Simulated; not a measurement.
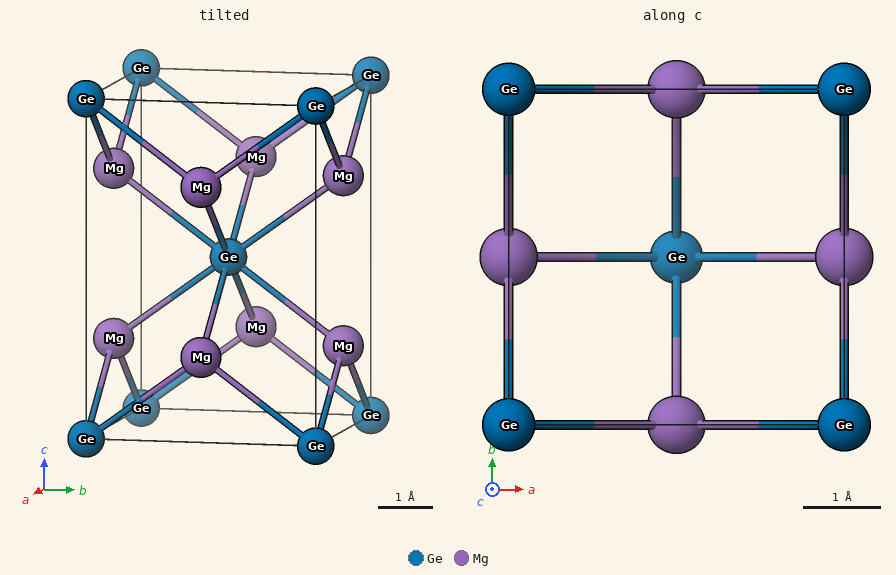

This ball-and-stick model is shown slightly off an axis and along the c axis. Thin lines show the conventional unit cell, with boundary atoms drawn in all their periodic places.

Mg2Ge, space group I4/mmm (No. 139), a = 4.412 Å, b = 4.412 Å, c = 6.412 Å, α = 90.00°, β = 90.00°, γ = 90.00°. It goes back to a structure type filled with these elements by a generator (whether the compound takes this form wasn't checked). The cell was then strained or its atoms displaced on purpose. An electronic-structure calculation with the program was run on it.

This one geometry was computed with an electronic-structure code (DFT, plane waves, PAW) at three levels of theory: r2SCAN, r2SCAN with spin-orbit coupling and HSE06. It was relaxed with r2SCAN and then strained.

> How does the band gap change with the level of theory?

r2SCAN with spin-orbit coupling: a gap of 0.26 eV, indirect; r2SCAN: a gap of 0.32 eV, indirect; HSE06: a gap of 0.40 eV, indirect.

> Collect the results in a table.

| level | cutoff (eV) | k-mesh of the run's cell | gap (eV) | pressure (GPa) |
| --- | --- | --- | --- | --- |
| r2SCAN | 500 | 8×8×8 | 0.32 | 2.0 |
| r2SCAN with spin-orbit coupling | 500 | 8×8×8 | 0.26 | 2.0 |
| HSE06 | 420 | 6×6×6 | 0.40 | 2.4 |

Gaps are taken on the k-mesh or band path of each run.

Run times: 3 timed runs behind this (inputs of 3 atoms) took 4.5 s to 1.7 min of wall time each, on 2 threads of AMD EPYC 7R13 (Zen 3), plus one NVIDIA H100 GPU for 2 of the runs. Of these: r2SCAN single point, 4.5 s on 2 threads; HSE06 single point, 1.7 min on one NVIDIA H100 GPU, with 2 threads. This isn't a like-for-like benchmark. The hosts were shared, so the times are rough. The program was a development build.
